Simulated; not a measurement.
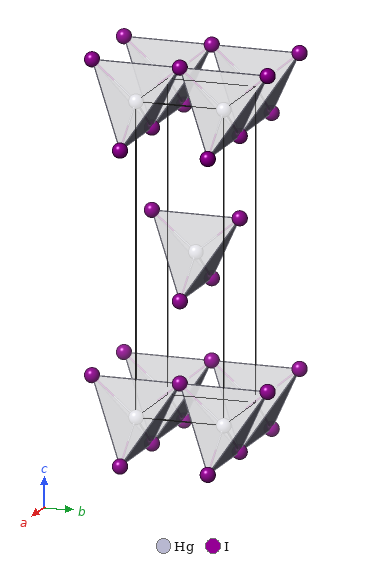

A polyhedral rendering, viewed slightly off an axis. The conventional unit cell is outlined; an atom on or near a face, edge or corner is repeated at each equivalent position. A few atoms beyond the faces are included.

HgI$_{2}$, space group I-4m2 (No. 119), a = 4.343 Å, b = 4.343 Å, c = 15.223 Å, α = 90.00°, β = 90.00°, γ = 90.00°. The initial geometry was a structure type filled with these elements by a generator (whether the compound takes this form wasn't checked). Earlier steps of the study, as a rule a relaxation of our own, may have changed the cell and positions, so they can lie some per cent off the listed ones. A calculation with the program used it as input.

This one geometry was computed with an electronic-structure code (DFT, plane waves, PAW) at three levels of theory: PBE+D3(BJ), PBE+D3(BJ) with spin-orbit coupling and r2SCAN.

How does the band gap change with the level of theory?

Answer. PBE+D3(BJ) with spin-orbit coupling: a gap of 1.16 eV, indirect; PBE+D3(BJ): a gap of 1.43 eV, indirect; r2SCAN: a gap of 1.79 eV, indirect.

Collect the results in a table.

Answer.
| level | cutoff (eV) | k-mesh of the run's cell | gap (eV) | pressure (GPa) |
| --- | --- | --- | --- | --- |
| PBE+D3(BJ) | 420 | 10×10×10 | 1.43 | 0.0 |
| PBE+D3(BJ) with spin-orbit coupling | 420 | 10×10×10 | 1.16 | -0.1 |
| r2SCAN | 500 | 10×10×10 | 1.79 | 0.2 |

Gaps are taken on the k-mesh or band path of each run.

Wall times with 3 atoms in the input: PBE+D3(BJ) single point, 89 s; r2SCAN single point, 2.5 min; PBE+D3(BJ) single point with spin-orbit coupling, 3 min. They ran on one thread of AMD EPYC 9R45 (Zen 5). Launch command: `dft run input.yaml --threads 1 --pin off --max-ram 3072MiB --backend cpu --events-out ev --progress --plain --runs-dir out`. This isn't a like-for-like benchmark. The hosts were shared, so the times are rough. The program was a development build.
